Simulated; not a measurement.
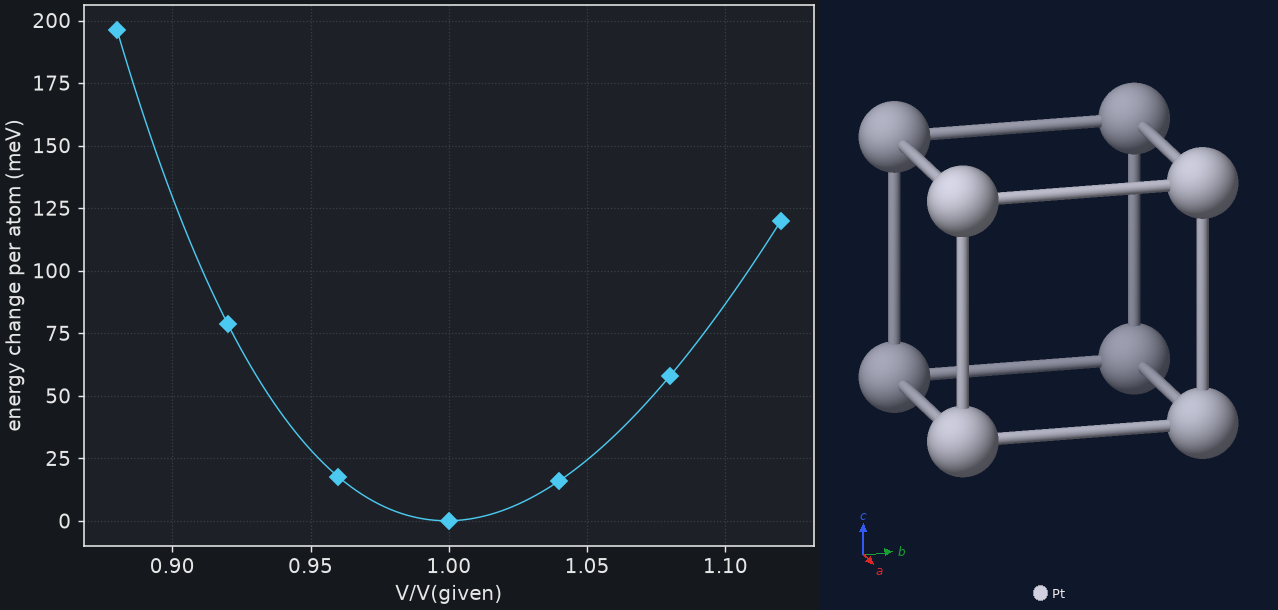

Plotted: energy change per atom against V/V(given) for Pt, space group Pm-3m (No. 221). The conventional cell is drawn beside the plot.

Starting cell:
```xyz
1
Lattice="2.6246 0.0000 0.0000 0.0000 2.6246 0.0000 0.0000 0.0000 2.6246" Properties=species:S:1:pos:R:3 pbc="T T T"
Pt    0.0000    0.0000    0.0000
```

Method: plane-wave DFT, scalar-relativistic PAW made under PBE with cores redone for the functional, no dispersion; the given relaxed cell is scaled uniformly, energy at zero smearing counts from the unscaled cell, pressure at the given Fermi-Dirac smearing is positive in compression. Level: PBE, spin-polarised. The state reached is without moments.

- wave cutoff: 420 eV
- smearing width: 0.05 eV
- k mesh: 20×20×20

V(given) is 18.08 Å³/atom.

From this curve and the settings, what does the calculation give for the pressure at the same points?

The pressure falls from 33.43 GPa at V/V(given) 0.88 to −15.43 GPa at 1.12, and changes sign near 1.00.

| V/V(given) | pressure (GPa) |
| --- | --- |
| 0.88 | 33.43 |
| 0.92 | 19.33 |
| 0.96 | 8.42 |
| 1.00 | −0.05 |
| 1.04 | −6.59 |
| 1.08 | −11.59 |
| 1.12 | −15.43 |

Cost: 7 timed runs behind this (PBE equation of state) needed 1.5 to 2.5 s of wall time each (median 1.8 s), on 2 threads of Intel Xeon Platinum 8375C (Ice Lake). Launch command: `dft run input.yaml --threads 2 --pin off --max-ram 6144MiB --backend cpu --events-out ev --progress --plain --runs-dir out`. The hosts were shared, and the program was a development build.
